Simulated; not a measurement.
System: Al, space group Pm-3m (No. 221).

Structure:
```cif
data_structure
_symmetry_space_group_name_H-M 'P 1'
_symmetry_Int_Tables_number 1
_cell_length_a 2.6824
_cell_length_b 2.6824
_cell_length_c 2.6824
_cell_angle_alpha 90.000
_cell_angle_beta 90.000
_cell_angle_gamma 90.000
_cell_volume 19.30
loop_
_atom_site_label
_atom_site_type_symbol
_atom_site_fract_x
_atom_site_fract_y
_atom_site_fract_z
_atom_site_occupancy
Al1 Al 0.00000 0.00000 0.00000 1
```

Computed with an electronic-structure code: plane-wave DFT, scalar-relativistic PAW made under PBE with cores redone for the functional, no dispersion; the given relaxed cell is scaled uniformly, energy at zero smearing counts from the unscaled cell, pressure at the given Fermi-Dirac smearing is positive in compression. Level: LDA, no spin polarisation.

```json
{"setting": "wave cutoff", "value": "420 eV"}
{"setting": "smearing width", "value": "0.1 eV"}
{"setting": "k mesh", "value": "13×13×13"}
```

V(given) is 19.30 Å³/atom.

Predict the energy change per atom against V/V(given). The V/V(given) takes the values 0.88, 0.92, 0.96, 1.00, 1.04, 1.08, 1.12.

A third-order Birch–Murnaghan fit gives V0 = 19.27 Å³/atom, B0 = 62.5 GPa and B′ = 4.4. The energy change per atom is 66.66 meV at V/V(given) 0.88 and 45.18 meV at 1.12; the lowest computed point is at V/V(given) 1.00 (0.00 meV), and no other minimum shows.

```csv
V/V(given),energy change per atom (meV)
0.88,66.66
0.92,27.08
0.96,6.05
1.00,0.00
1.04,6.03
1.08,21.73
1.12,45.18
```

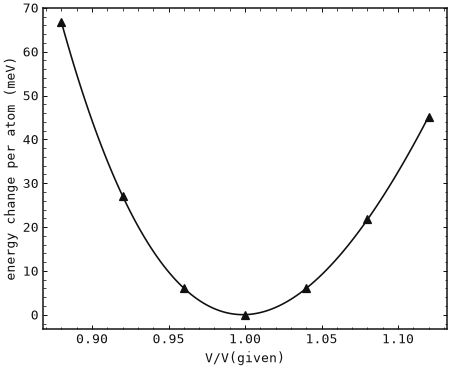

Timing: 7 timed runs behind this took 0.38 to 0.52 s of wall time each (median 0.39 s), on 2 threads of Arm Neoverse V2. The hosts were shared, and the program was a development build.
